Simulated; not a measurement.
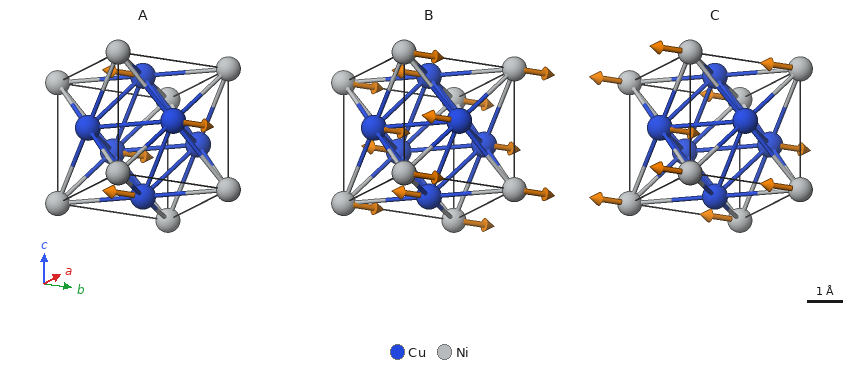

Modes of crystalline Cu3Ni (a generated structure), space group Pm-3m (No. 221), at the zone centre (one member of each degenerate set). The orange arrows give the relative displacements of the atoms. A ball-and-stick model of the cell of the calculation, seen from a free direction.

Computed with DFT PBE, scalar-relativistic, plane waves, PAW.

The frequencies depend somewhat on the k-mesh and the smearing.

> Give the symmetry species and the selection rules of each.

A is T₂u, silent by symmetry (neither infrared- nor Raman-active) (172 cm⁻¹). B is T₁u, infrared-active by symmetry (253 cm⁻¹). C is T₁u, infrared-active by symmetry (186 cm⁻¹). The crystal has a centre of inversion, so no mode is both. In a metal the free carriers screen the infrared response.

Limits of the set-up: an element that often carries a moment was run without spin polarisation.

Time and hardware: the PBE phonon run behind this took 13 min (wall time) on one thread of Arm Neoverse V2, with a peak memory of 2.5 GiB. The host was shared with other jobs. The program was a development build.
